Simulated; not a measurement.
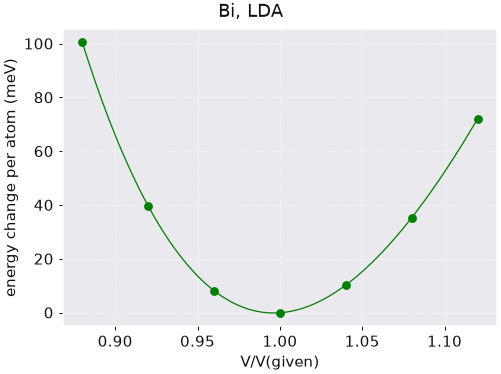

Plotted: energy change per atom against V/V(given) for Bi, space group P6_3/mmc (No. 194).

Structure:
```
CELL_PARAMETERS angstrom
3.44334 0.00000 0.00000
-1.72167 2.98202 0.00000
0.00000 0.00000 11.47525
ATOMIC_POSITIONS crystal
Bi 0.00000 0.00000 0.00000
Bi 0.00000 0.00000 0.50000
Bi 0.33333 0.66667 0.25000
Bi 0.66667 0.33333 0.75000
```

Computed with an electronic-structure code: plane-wave DFT, scalar-relativistic PAW made under PBE with cores redone for the functional, no dispersion; the given relaxed cell is scaled uniformly, energy at zero smearing counts from the unscaled cell, pressure at the given Fermi-Dirac smearing is positive in compression. Level: LDA, no spin polarisation.

wave cutoff 420 eV; smearing width 0.1 eV; k mesh 12×12×3.

V(given) is 29.46 Å³/atom.

This calculation gives: equilibrium volume 29.35 Å³/atom and bulk modulus 63.8 GPa.

Now the level changes from LDA to revPBE, each curve being scaled from that level's own relaxed cell. Predict the effect.

The equilibrium volume rises from 29.35 to 32.26 Å³/atom (+10 %) and the bulk modulus falls from 63.8 to 48.9 GPa (−23 %). As usual, the local density approximation binds more tightly than this gradient-corrected functional.

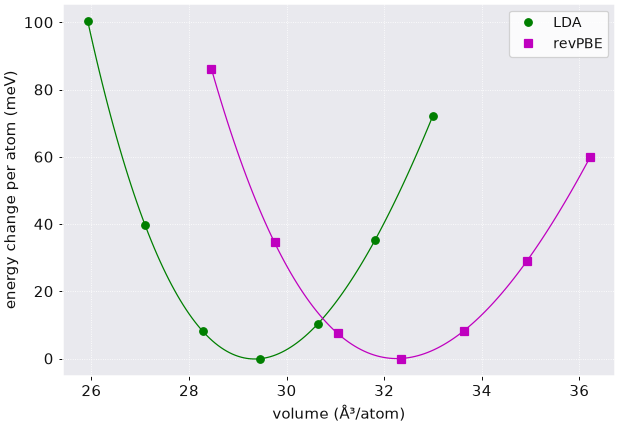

The two results together.

V0 and the bulk modulus come from third-order Birch–Murnaghan fits.

Time and hardware: 14 timed runs behind this (inputs of 4 atoms) took 4.4 to 10 s of wall time each (median 6.8 s), on 2 threads of Arm Neoverse N1 (where recorded). Some hosts were shared, and the program was a development build.
